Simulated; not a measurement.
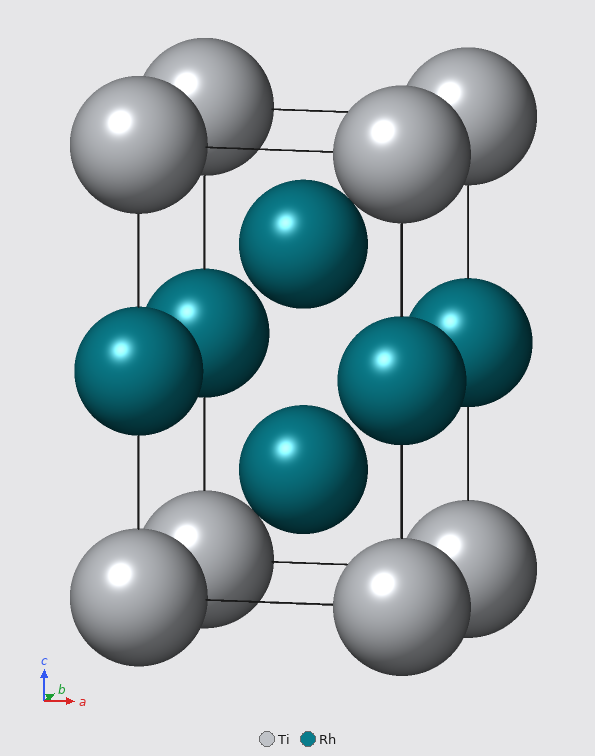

Structure drawing (spheres-only), viewed slightly off an axis. The wireframe shows the conventional unit cell. Cell: a = 3.27 Å, b = 3.27 Å, c = 5.50 Å, α = 90.00°, β = 90.00°, γ = 90.00°.

The structure was taken from a random cell made by a generator, so it need not be a real form of the compound. Earlier steps of the study may have refined or changed the cell and positions. It was run through an electronic-structure code as a DFT input.

### Notes on the structure:

The formula is TiRh$_{3}$. The structure has P4/mmm (No. 123) symmetry and a primitive tetragonal lattice. The cell comprises 1 formula unit: 1 Ti, 3 Rh. Each Ti has ten Rh at about 2.7 to 2.8 Å. Rh takes two kinds of site: 2h with six Rh and four Ti (about 2.7 to 2.8 Å to Rh, 2.7 Å to Ti); 1b with eight Rh and two Ti (about 2.7 Å to Rh, 2.8 Å to Ti). Some metal-metal contacts may not be counted.

Method used: unnamed code, DFT PBE, scalar-relativistic, plane waves, PAW. It ran with an energy cutoff of 420 eV, Brillouin-zone sampling on a 14×14×8 mesh, Gaussian smearing of 0.1 eV, no spin polarisation.

### Is the electronic structure metallic or gapped?

No gap: in this calculation bands cross the Fermi level.

### List the Bader charges.

Ti +1.41 e; Rh -0.59 to -0.23 e.

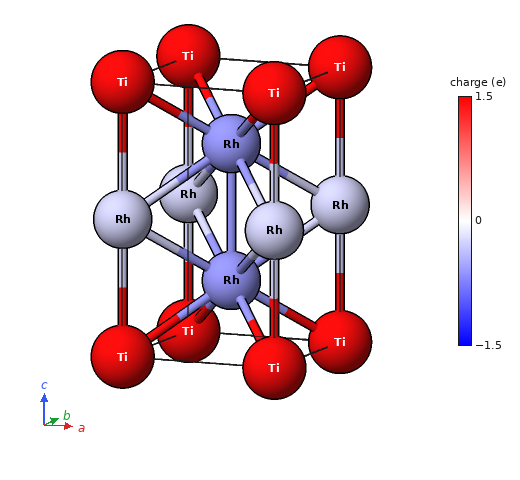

The atoms coloured by those charges. The run's cell of 4 atoms is drawn.

### Does this geometry sit at a stationary point of the energy?

Yes. All forces vanish to within 0.01 eV/Å. The pressure is 0.0 GPa, close to zero.
